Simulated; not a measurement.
## Run report: LaIr$_{2}$, single-point calculation (part 2 of 2)

Continued. System: LaIr$_{2}$ (Fd-3m, 24 atoms in the cell). Method: DFT, PBEsol, plane waves, PAW, no spin polarisation; cutoff 420 eV, 3×3×3 k-mesh, fixed occupations. The structure was built on a prototype by a generator; it need not be a known phase. Some settings of this run were made unusual or wrong on purpose.

Geometry of the input (Å; fractional positions):
```
0.0000  0.0000  -7.6374
-7.6374  0.0000  0.0000
0.0000  7.6374  0.0000
La 0.7500  0.7500  0.7500
La 0.7500  0.2500  0.2500
La 0.2500  0.2500  0.7500
La 0.2500  0.7500  0.2500
La 0.0000  0.0000  0.5000
La 0.0000  0.5000  0.0000
La 0.5000  0.5000  0.5000
La 0.5000  0.0000  0.0000
Ir 0.3750  0.3750  0.1250
Ir 0.3750  0.8750  0.6250
Ir 0.8750  0.8750  0.1250
Ir 0.8750  0.3750  0.6250
Ir 0.1250  0.3750  0.3750
Ir 0.1250  0.8750  0.8750
Ir 0.6250  0.8750  0.3750
Ir 0.6250  0.3750  0.8750
Ir 0.1250  0.1250  0.1250
Ir 0.1250  0.6250  0.6250
Ir 0.6250  0.6250  0.1250
Ir 0.6250  0.1250  0.6250
Ir 0.3750  0.1250  0.3750
Ir 0.3750  0.6250  0.8750
Ir 0.8750  0.6250  0.3750
Ir 0.8750  0.1250  0.8750
```

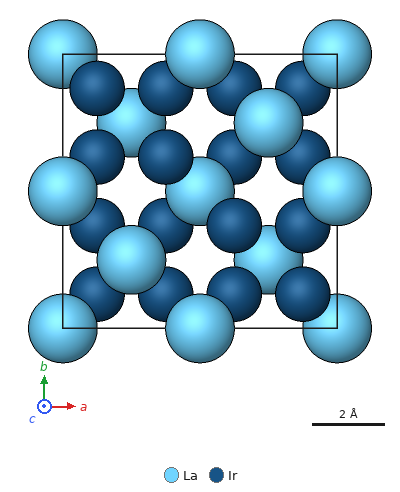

The structure as given in the input (spheres-only view of the cell of the calculation, along the c axis). An atom can appear more than once, as a periodic image.

What the program printed, continued
```
  k-point 0: bands = ["-71.7827", "-71.7588", "-71.7588", "-71.7588", "-71.7588", "-71.7588", "-71.7588", "-71.7348", "-71.7348", "-71.7348", "-71.7348", "-71.7348", "-71.7348", "-71.7348", "-71.7348", "-71.7348", "-29.2408", "-28.9624", "-28.9624", "-28.9624", "-28.9624", "-28.9624", "-28.9624", "-28.8033", "-28.8033", "-28.8033", "-28.6652", "-28.6652", "-28.6652", "-28.6652", "-28.6652", "-28.6652", "-28.6289", "-28.6289", "-28.5943", "-28.5943", "-28.5943", "-28.5943", "-28.5943", "-28.5943",
      "-28.5537", "-28.5537", "-28.5537", "-28.5537", "-28.5537", "-28.5537", "-28.5080", "-28.5080", "-28.5080", "-28.5080", "-28.5080", "-28.5080", "-28.4266", "-28.4266", "-28.4266", "-28.4007", "-28.4007", "-28.4007", "-28.4007", "-28.4007", "-28.4007", "-28.3852", "-28.3852", "-28.3852", "-12.0980", "-11.8311", "-11.8311", "-11.8311", "-11.8311", "-11.8311", "-11.8311", "-11.5633", "3.3995", "3.3995", "3.3995", "3.3995", "3.3995", "3.3995", "3.6107", "3.6107",
      "3.6107", "4.1052", "4.1052", "4.1052", "4.1052", "4.1052", "4.1052", "4.6760", "4.6760", "4.6760", "4.9481", "4.9481", "4.9481", "4.9481", "4.9481", "4.9481", "11.5673", "13.9841", "13.9841", "13.9841", "13.9841", "13.9841", "13.9841", "14.2868", "14.2868", "14.2868", "14.5598", "15.7921", "15.7921", "15.8282", "15.8282", "15.8282", "15.8282", "15.8282", "15.8282", "16.1829", "16.1829", "16.1829", "16.1829", "16.1829",
      "16.1829", "16.7026", "16.7026", "16.7026", "16.7026", "16.7026", "16.7026", "16.8998", "16.8998", "16.8998", "16.9687", "16.9687", "16.9687", "16.9687", "16.9687", "16.9687", "17.0117", "17.0117", "17.0117", "17.0117", "17.0117", "17.0117", "17.0722", "17.0722", "17.0722", "17.0722", "17.0722", "17.0722", "17.5012", "17.5012", "17.5012", "17.5012", "17.5012", "17.5012", "18.1081", "18.1081", "18.1081", "18.1081", "18.1081", "18.1081",
      "18.8931", "18.8931", "18.9472", "18.9472", "18.9472", "19.3001", "19.3001", "19.3001", "19.3685", "19.3685", "19.3685", "19.3685", "19.3685", "19.3685", "19.3719", "19.3719", "19.4907", "19.4907", "19.4907", "19.4907", "19.4907", "19.4907", "20.7500", "20.7500", "20.7500", "20.8798", "21.0355", "21.0355", "21.0355", "21.0355", "21.0355", "21.0355", "22.1260", "22.1260", "22.1260", "22.1260", "22.1260", "22.1260", "22.1800", "22.1800",
      "22.1800", "22.4854", "22.4854", "22.4854", "22.5019", "22.5019", "22.5019", "22.5019", "22.5019", "22.5019", "22.5112", "22.6325", "22.6325", "22.6325", "22.7020", "22.7020"]
  k-point 1: bands = ["-71.7795", "-71.7708", "-71.7588", "-71.7588", "-71.7588", "-71.7588", "-71.7468", "-71.7380", "-71.7348", "-71.7348", "-71.7348", "-71.7348", "-71.7348", "-71.7348", "-71.7348", "-71.7348", "-29.2011", "-29.0950", "-28.9591", "-28.9591", "-28.9591", "-28.9591", "-28.8608", "-28.8147", "-28.7798", "-28.7798", "-28.7180", "-28.7180", "-28.6859", "-28.6859", "-28.6859", "-28.6859", "-28.6275", "-28.6198", "-28.6128", "-28.5929", "-28.5929", "-28.5929", "-28.5929", "-28.5687",
      "-28.5474", "-28.5474", "-28.5474", "-28.5474", "-28.5344", "-28.5010", "-28.5010", "-28.4773", "-28.4773", "-28.4773", "-28.4773", "-28.4599", "-28.4469", "-28.4432", "-28.4432", "-28.4218", "-28.4218", "-28.4218", "-28.4218", "-28.4018", "-28.3995", "-28.3995", "-28.3933", "-28.3933", "-12.0607", "-11.9618", "-11.8311", "-11.8311", "-11.8311", "-11.8311", "-11.7004", "-11.6011", "3.3631", "3.3631", "3.3631", "3.3631", "3.4512", "3.4512", "3.5570", "3.5570",
      "3.7136", "3.9240", "4.1420", "4.1420", "4.1420", "4.1420", "4.2936", "4.5397", "4.7403", "4.7403", "4.8763", "4.8763", "4.9575", "4.9575", "4.9575", "4.9575", "11.9889", "13.0098", "14.1049", "14.1049", "14.1049", "14.1049", "14.1567", "14.2505", "14.6282", "14.6282", "14.9414", "15.4808", "15.4808", "15.7350", "15.7460", "15.7460", "15.7460", "15.7460", "15.8591", "15.9434", "15.9434", "15.9434", "15.9434", "15.9649",
      "15.9729", "16.0400", "16.2684", "16.2684", "16.2684", "16.2684", "16.3017", "16.4567", "16.9033", "16.9033", "16.9088", "16.9088", "16.9088", "16.9088", "16.9857", "16.9857", "16.9857", "16.9857", "17.0558", "17.0558", "17.2823", "17.3227", "17.3227", "17.3227", "17.3227", "17.6688", "17.6838", "17.6838", "17.6838", "17.6838", "17.6973", "17.7269", "17.7269", "18.1289", "18.2868", "18.3011", "18.6090", "18.6090", "18.6090", "18.6090",
      "18.7346", "18.7346", "18.8198", "18.8198", "18.9714", "18.9714", "18.9883", "18.9883", "18.9883", "18.9883", "19.0237", "19.2784", "19.3174", "19.6272", "19.6492", "19.6492", "19.8485", "19.8485", "19.8485", "19.8485", "19.8550", "19.9241", "20.2282", "20.2500", "20.2500", "20.2965", "20.3081", "21.1987", "21.2559", "21.2559", "21.2559", "21.2559", "21.8961", "21.8961", "22.0443", "22.0452", "22.0452", "22.1614", "22.1620", "22.1620",
      "22.1620", "22.1620", "22.4331", "22.4331", "22.4331", "22.4331", "22.5329", "22.5922", "22.6055", "22.6107", "22.6162", "22.6324", "22.6324", "22.6630", "22.6630", "22.6630"]
  k-point 2: bands = ["-71.7767", "-71.7692", "-71.7692", "-71.7648", "-71.7528", "-71.7484", "-71.7484", "-71.7408", "-71.7348", "-71.7348", "-71.7348", "-71.7348", "-71.7348", "-71.7348", "-71.7348", "-71.7348", "-29.1681", "-29.0783", "-29.0783", "-29.0306", "-28.8841", "-28.8557", "-28.8557", "-28.8090", "-28.7761", "-28.7624", "-28.7242", "-28.7242", "-28.7192", "-28.7192", "-28.7107", "-28.7037", "-28.6188", "-28.6136", "-28.6051", "-28.6051", "-28.5987", "-28.5883", "-28.5813", "-28.5813",
      "-28.5489", "-28.5489", "-28.5339", "-28.5125", "-28.5013", "-28.5013", "-28.4912", "-28.4857", "-28.4857", "-28.4758", "-28.4746", "-28.4616", "-28.4533", "-28.4369", "-28.4335", "-28.4335", "-28.4203", "-28.4203", "-28.4199", "-28.4105", "-28.4105", "-28.4074", "-28.3990", "-28.3918", "-12.0285", "-11.9434", "-11.9434", "-11.8949", "-11.7673", "-11.7188", "-11.7188", "-11.6335", "3.2901", "3.3633", "3.3633", "3.4730", "3.4730", "3.4765", "3.4770", "3.5840",
      "3.7147", "3.9027", "3.9027", "3.9278", "4.3663", "4.3712", "4.3712", "4.5386", "4.7352", "4.8074", "4.8587", "4.8587", "4.8708", "4.9273", "4.9273", "4.9907", "12.3367", "13.1829", "13.1829", "13.5610", "14.4637", "14.4637", "14.5769", "14.5986", "14.7817", "14.8014", "15.3174", "15.3284", "15.3284", "15.3545", "15.3545", "15.5038", "15.5367", "15.5671", "15.9096", "15.9096", "15.9878", "16.0266", "16.0266", "16.0710",
      "16.1096", "16.1096", "16.1130", "16.1594", "16.2145", "16.3231", "16.4134", "16.4992", "16.4992", "16.5093", "16.5093", "16.5184", "16.5809", "16.8502", "16.8502", "16.8835", "16.9673", "17.0886", "17.0886", "17.1161", "17.3424", "17.3424", "17.4863", "17.4863", "17.7411", "17.7849", "17.8631", "17.8631", "17.8718", "18.0492", "18.0492", "18.1513", "18.1616", "18.2979", "18.3180", "18.4203", "18.4203", "18.4306", "18.4306", "18.4360",
      "18.6128", "18.6235", "18.6458", "18.6606", "18.7490", "18.9594", "18.9774", "18.9774", "19.0885", "19.0885", "19.0912", "19.1265", "19.2331", "19.2331", "19.3555", "19.6341", "19.6690", "19.6690", "19.7675", "19.9808", "20.0007", "20.2925", "20.4825", "20.4825", "20.5816", "20.6412", "20.6412", "20.9815", "20.9967", "21.4856", "21.4856", "21.7033", "21.8795", "21.8795", "21.9967", "21.9967", "22.0246", "22.0596", "22.1261", "22.2638",
      "22.2638", "22.2683", "22.2708", "22.3255", "22.3705", "22.3732", "22.3935", "22.4453", "22.5766", "22.5766", "22.6071", "22.6071", "22.6910", "22.6928", "22.6986", "22.6986"]
  k-point 3: bands = ["-71.7746", "-71.7692", "-71.7692", "-71.7692", "-71.7484", "-71.7484", "-71.7484", "-71.7429", "-71.7348", "-71.7348", "-71.7348", "-71.7348", "-71.7348", "-71.7348", "-71.7348", "-71.7348", "-29.1458", "-29.0841", "-29.0841", "-29.0841", "-28.8319", "-28.8319", "-28.8319", "-28.7926", "-28.7665", "-28.7665", "-28.7369", "-28.7369", "-28.7369", "-28.7258", "-28.7258", "-28.7258", "-28.5966", "-28.5966", "-28.5966", "-28.5951", "-28.5951", "-28.5729", "-28.5729", "-28.5729",
      "-28.5512", "-28.5512", "-28.5512", "-28.5412", "-28.5300", "-28.5300", "-28.5300", "-28.4830", "-28.4830", "-28.4830", "-28.4757", "-28.4757", "-28.4364", "-28.4364", "-28.4364", "-28.4210", "-28.4210", "-28.4210", "-28.4092", "-28.4092", "-28.3943", "-28.3943", "-28.3943", "-28.3852", "-12.0036", "-11.9420", "-11.9420", "-11.9420", "-11.7202", "-11.7202", "-11.7202", "-11.6585", "3.3629", "3.3629", "3.3629", "3.5087", "3.5087", "3.5087", "3.5629", "3.5629",
      "3.5641", "3.7737", "3.7737", "3.7737", "4.5128", "4.5128", "4.5128", "4.6617", "4.7588", "4.7588", "4.8272", "4.8272", "4.8272", "4.9176", "4.9176", "4.9176", "12.5878", "13.1566", "13.1566", "13.1566", "14.7296", "14.7296", "14.7296", "14.7669", "14.7669", "14.7713", "15.1935", "15.1935", "15.1935", "15.2947", "15.2947", "15.2947", "15.6384", "15.7679", "15.7679", "15.7679", "16.0696", "16.1294", "16.1294", "16.1294",
      "16.2330", "16.2330", "16.3351", "16.3351", "16.3351", "16.5070", "16.5070", "16.5070", "16.5545", "16.5545", "16.5867", "16.5867", "16.5867", "16.8367", "16.8367", "16.8367", "17.0322", "17.0322", "17.0322", "17.1112", "17.1112", "17.1112", "17.3557", "17.3557", "17.3557", "17.5398", "17.5398", "17.5398", "17.7827", "17.8752", "17.8752", "17.8752", "17.8761", "18.0721", "18.0721", "18.1902", "18.1902", "18.1902", "18.2667", "18.2667",
      "18.8507", "18.8507", "18.8507", "19.0045", "19.0045", "19.0045", "19.0860", "19.0860", "19.0860", "19.1087", "19.2081", "19.2081", "19.4356", "19.4356", "19.4356", "19.6823", "19.6823", "19.7085", "19.7085", "19.7085", "20.5986", "20.6365", "20.6365", "20.6365", "20.8415", "20.8415", "20.9304", "20.9304", "20.9304", "21.3186", "21.3186", "21.3186", "21.7531", "21.7531", "21.7531", "22.0313", "22.0313", "22.1783", "22.1831", "22.1831",
      "22.1831", "22.3918", "22.3918", "22.3918", "22.4959", "22.4959", "22.4959", "22.5181", "22.5889", "22.5889", "22.5889", "22.7352", "22.7352", "22.7455", "22.7575", "22.7575"]
```

The run behind this (24 atoms in its input) needed 8.5 s of wall time on 8 threads of AMD EPYC 7R43 (Zen 3), with a peak memory of 2 GiB. Launch command: `dft run input.yaml --threads 8 --pin off --max-ram 14336MiB --backend cpu --events-out ev --progress --plain --runs-dir out`. The host was shared, and the program was a development build.
